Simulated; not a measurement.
# MgZrF₆: band-structure calculation (part 2 of 2)

Continued. System: MgZrF₆ (P4/mmm, 8 atoms in the cell). Method: DFT, r2SCAN+rVV10, plane waves, PAW, no spin polarisation; cutoff 500 eV, 8×8×4 k-mesh, Fermi–Dirac smearing of 0.03 eV. The structure was built on a prototype by a generator; it need not be a known phase. The geometry comes from this level: r2scan-rvv10.

Geometry of the input (Å; fractional positions):
```
3.4299  0.0000  0.0000
0.0000  3.4299  0.0000
0.0000  0.0000  6.3870
Mg 0.5000  0.5000  0.5000
F  0.5000  0.5000  0.0000
F  0.0000  0.0000  0.5000
F  0.0000  0.5000  0.2259
F  0.5000  0.0000  0.7741
F  0.5000  0.0000  0.2259
F  0.0000  0.5000  0.7741
Zr 0.0000  0.0000  0.0000
```

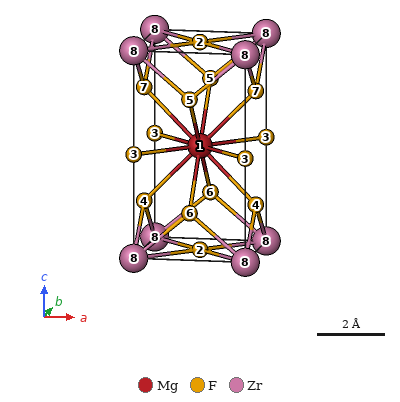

The structure as given in the input (ball-and-stick view of the cell of the calculation, seen slightly off an axis; atoms are numbered from 1 in the order of the input). An atom can appear more than once, as a periodic image.

File bands.tsv, continued:
```
4.133355	-78.309749	-52.220291	-43.412096	-43.400930	-43.393411	-30.057445	-29.560286	-29.267691	-24.726770	-24.719167	-24.498202	-24.297194	-23.630691	-22.480458	-7.856849	-7.000078	-6.636347	-6.178114	-6.110001	-6.055780	-5.327130	-5.167065	-4.816173	-4.685730	-4.504352	-4.476777	-3.353148	-3.086815	-2.869898	-2.801813	-2.136609	-2.039442	3.584905	4.095522	4.642969	4.703455	5.119299	7.903012
5.049284	-78.309493	-52.196479	-43.411262	-43.399836	-43.399836	-29.855240	-29.855240	-29.320284	-24.651264	-24.651264	-24.420991	-24.122943	-24.122943	-22.547917	-7.761915	-7.707679	-6.553382	-6.553382	-6.433327	-6.226931	-6.156203	-6.156203	-3.835879	-3.346579	-3.203328	-3.203328	-2.861148	-2.861148	-2.765097	-2.710995	-2.350913	-2.043916	2.911855	3.518786	4.359443	4.359443	4.601950	7.447183
```

File rho_z.tsv:
```
# z_ang	rho[e/angstrom^3]
# format = dft-planar-average/11
# lattice	3.429949611	0.000000000	0.000000000
# lattice	0.000000000	3.429949611	0.000000000
# lattice	0.000000000	0.000000000	6.387016969
# sites	8
# site	12	1.714974805	1.714974805	3.193508485
# site	9	1.714974805	1.714974805	0.000000000
# site	9	0.000000000	0.000000000	3.193508485
# site	9	0.000000000	1.714974805	1.442901663
# site	9	1.714974805	0.000000000	4.944115306
# site	9	1.714974805	0.000000000	1.442901663
# site	9	0.000000000	1.714974805	4.944115306
# site	40	0.000000000	0.000000000	0.000000000
0.000000	1.425578e0
0.118278	1.373896e0
0.236556	1.222226e0
0.354834	1.000503e0
0.473112	7.705424e-1
0.591390	5.904350e-1
0.709669	4.915199e-1
0.827947	4.892342e-1
0.946225	6.010243e-1
1.064503	8.298685e-1
1.182781	1.129910e0
1.301059	1.403769e0
1.419337	1.539186e0
1.537615	1.470159e0
1.655893	1.221393e0
1.774171	8.911591e-1
1.892449	5.878887e-1
2.010728	3.730364e-1
2.129006	2.462007e-1
2.247284	1.803709e-1
2.365562	1.595307e-1
2.483840	1.820474e-1
2.602118	2.695539e-1
2.720396	4.760449e-1
2.838674	8.403833e-1
2.956952	1.305566e0
3.075230	1.706325e0
3.193508	1.864767e0
3.311787	1.706325e0
3.430065	1.305566e0
3.548343	8.403833e-1
3.666621	4.760449e-1
3.784899	2.695539e-1
3.903177	1.820474e-1
4.021455	1.595307e-1
4.139733	1.803709e-1
4.258011	2.462007e-1
4.376289	3.730364e-1
4.494567	5.878887e-1
4.612846	8.911591e-1
4.731124	1.221393e0
4.849402	1.470159e0
4.967680	1.539186e0
5.085958	1.403769e0
5.204236	1.129910e0
5.322514	8.298685e-1
5.440792	6.010243e-1
5.559070	4.892342e-1
5.677348	4.915199e-1
5.795627	5.904350e-1
5.913905	7.705424e-1
6.032183	1.000503e0
6.150461	1.222226e0
6.268739	1.373896e0
```

File v_z.tsv:
```
# z_ang	v_es[eV]	v_tot[eV]
# format = dft-planar-average/11
# xc	r2scan
# density_cutoff_ev	2500
# datasets	Mg=:simpson_from_first_knot:soft:shift=0	F=:simpson_from_first_knot:soft:shift=0	Zr=:simpson_from_first_knot:soft:shift=0
# lattice	3.429949611	0.000000000	0.000000000
# lattice	0.000000000	3.429949611	0.000000000
# lattice	0.000000000	0.000000000	6.387016969
# sites	8
# site	12	1.714974805	1.714974805	3.193508485
# site	9	1.714974805	1.714974805	0.000000000
# site	9	0.000000000	0.000000000	3.193508485
# site	9	0.000000000	1.714974805	1.442901663
# site	9	1.714974805	0.000000000	4.944115306
# site	9	1.714974805	0.000000000	1.442901663
# site	9	0.000000000	1.714974805	4.944115306
# site	40	0.000000000	0.000000000	0.000000000
0.000000	-9.288353e0	-2.441191e1
0.118278	-8.719446e0	-2.374146e1
0.236556	-7.034275e0	-2.174158e1
0.354834	-4.418786e0	-1.843292e1
0.473112	-1.205152e0	-1.436422e1
0.591390	2.243827e0	-1.012916e1
0.709669	5.171203e0	-6.739597e0
0.827947	6.158349e0	-5.662611e0
0.946225	5.671544e0	-6.399104e0
1.064503	4.783683e0	-8.009229e0
1.182781	3.907471e0	-9.612251e0
1.301059	3.419947e0	-1.045322e1
1.419337	3.486029e0	-1.046368e1
1.537615	4.066785e0	-9.716619e0
1.655893	5.217028e0	-8.078399e0
1.774171	6.930424e0	-5.555669e0
1.892449	8.949659e0	-2.462467e0
2.010728	1.098576e1	7.578450e-1
2.129006	1.235516e1	3.237609e0
2.247284	1.233512e1	4.128370e0
2.365562	1.167946e1	3.886815e0
2.483840	1.065824e1	2.681517e0
2.602118	8.631565e0	-1.030215e-1
2.720396	5.910640e0	-3.803913e0
2.838674	3.060241e0	-7.604618e0
2.956952	5.717311e-1	-1.077218e1
3.075230	-1.109193e0	-1.275097e1
3.193508	-1.683143e0	-1.348807e1
3.311787	-1.109193e0	-1.275097e1
3.430065	5.717311e-1	-1.077218e1
3.548343	3.060241e0	-7.604618e0
3.666621	5.910640e0	-3.803913e0
3.784899	8.631565e0	-1.030215e-1
3.903177	1.065824e1	2.681517e0
4.021455	1.167946e1	3.886815e0
4.139733	1.233512e1	4.128370e0
4.258011	1.235516e1	3.237609e0
4.376289	1.098576e1	7.578450e-1
4.494567	8.949659e0	-2.462467e0
4.612846	6.930424e0	-5.555669e0
4.731124	5.217028e0	-8.078399e0
4.849402	4.066785e0	-9.716619e0
4.967680	3.486029e0	-1.046368e1
5.085958	3.419947e0	-1.045322e1
5.204236	3.907471e0	-9.612251e0
5.322514	4.783683e0	-8.009229e0
5.440792	5.671544e0	-6.399104e0
5.559070	6.158349e0	-5.662611e0
5.677348	5.171203e0	-6.739597e0
5.795627	2.243827e0	-1.012916e1
5.913905	-1.205152e0	-1.436422e1
6.032183	-4.418786e0	-1.843292e1
6.150461	-7.034275e0	-2.174158e1
6.268739	-8.719446e0	-2.374146e1
```

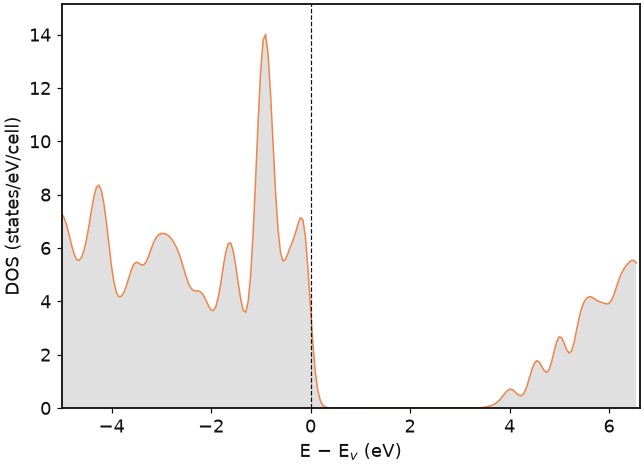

Density of states (the curve is built from the levels of the k mesh with Gaussians 0.3 eV wide, which also blur the band edges), with energies from the valence-band top. There is a gap of 3.64 eV on the k-point mesh. Small ripples come from the finite k-point mesh.

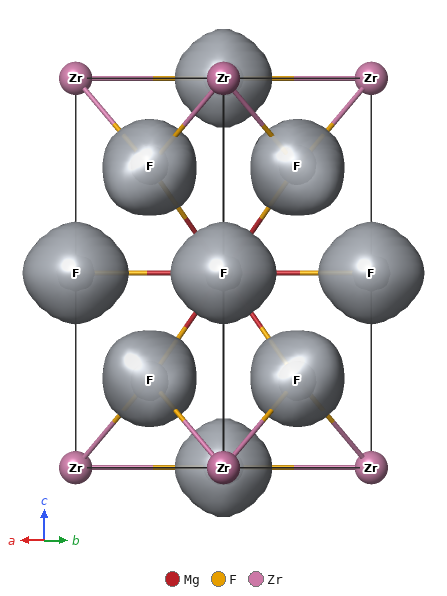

Isosurface of the electron localisation function at 0.7 (grey), seen along [110]. Core shells and regions of very low density are left out. Sticks mark near contacts. The outline is the cell set on symmetry axes. Values along the shortest contacts: Zr–F (2.24 Å): the ELF peaks at about 0.80 in the valence shell of F, 0.6 Å from its nucleus, and drops to about 0.10 between the two atoms. Core electrons are frozen (PAW), so the fields are smoothed inside the atomic spheres.

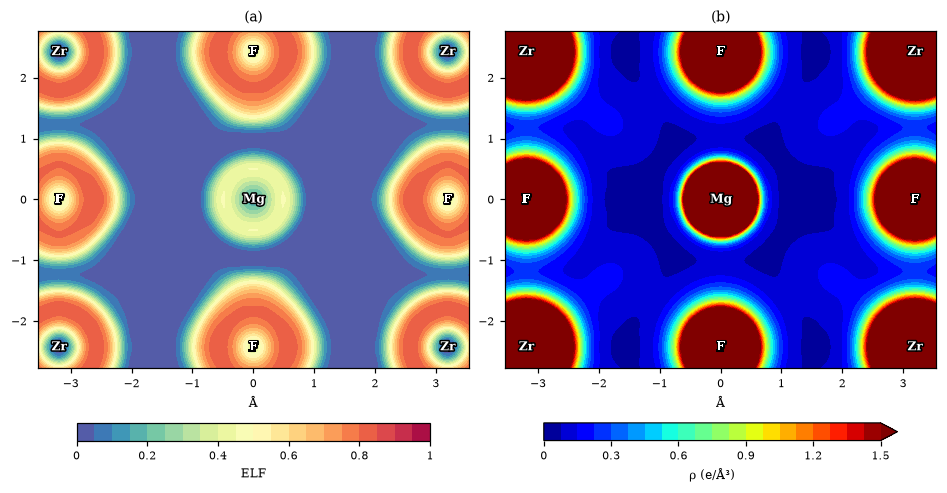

(a) electron localisation function; (b) valence electron density on the (110) plane of the conventional cell. Atoms in the plane: Mg, F and Zr. Away from the nuclei the density in this plane falls to 0.03 e/Å³ at its lowest. The strong features right at Zr lie inside the PAW spheres (semicore, d or f shells) and say nothing about bonding.

Results in brief:

- outcome: converged
- space group (tolerance 0.01 Å): P4/mmm (123)
- electrons treated: 64
- free energy: −10985.7151 eV
- Fermi energy: 9.425 eV
- gap on the k-point mesh: 3.64 eV
- pressure: 0.01 GPa
- largest force (length of the vector): 0.001 eV/Å
- hardware: 4 threads of AMD EPYC (Zen 3), 189 GiB of memory available, shared host
- wall time: 19 s (CPU time 63 s)
- peak memory: 0.71 GiB
